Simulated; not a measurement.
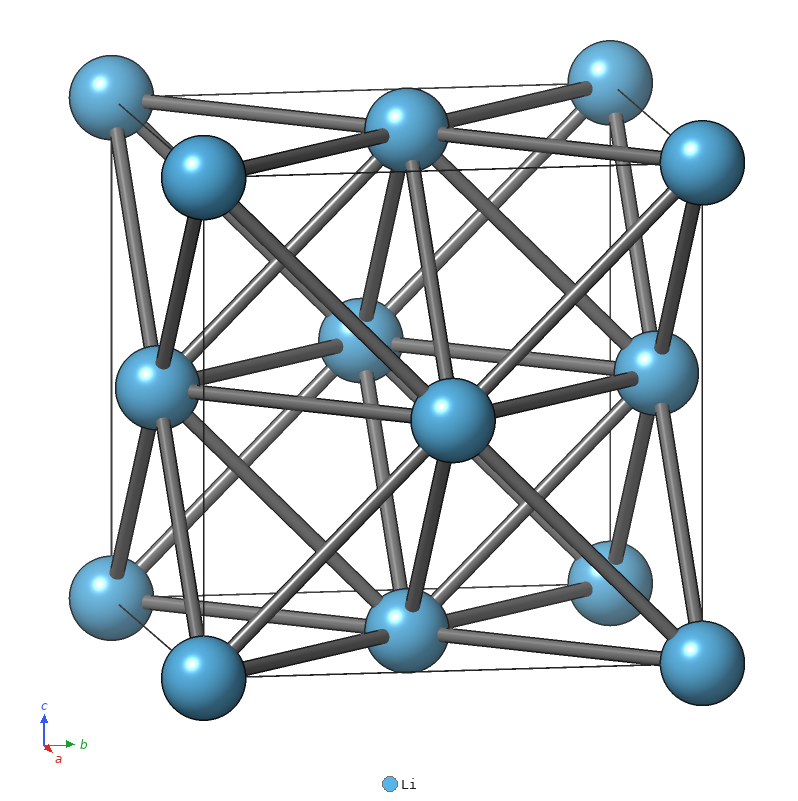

Ball-and-stick drawing of the structure, looking slightly off an axis. Thin lines show the conventional unit cell, with boundary atoms drawn in all their periodic places.

Li, face-centred cubic (Cu type), space group Fm-3m (No. 225), a = 4.322 Å, b = 4.322 Å, c = 4.322 Å, α = 90.00°, β = 90.00°, γ = 90.00°. The structure comes from a structure type filled with this element by a generator (whether the element takes this form wasn't checked). Earlier steps of the study may have refined or changed the cell and positions. It went into a calculation with the program.

This one geometry was computed with an electronic-structure code (DFT, plane waves, PAW) at three levels of theory: PBE, r2SCAN and LDA.

How does the band gap change with the level of theory?

Answer. All levels give a metal.

Collect the results in a table.

Answer.
| level | cutoff (eV) | k-mesh of the run's cell | gap (eV) | pressure (GPa) |
| --- | --- | --- | --- | --- |
| PBE | 420 | 22×22×22 | metal | 0.0 |
| r2SCAN | 500 | 22×22×22 | metal | 0.5 |
| LDA | 420 | 22×22×22 | metal | -0.9 |

Gaps are taken on the k-mesh, the band path or extra points of each run.

Wall times: LDA single point, 62 s; PBE single point, 63 s; r2SCAN single point, 2.7 min. They ran on one thread of Arm Neoverse V1. The times give a sense of scale, and aren't a controlled comparison. The hosts were shared, so the times are rough. The program was a development build.
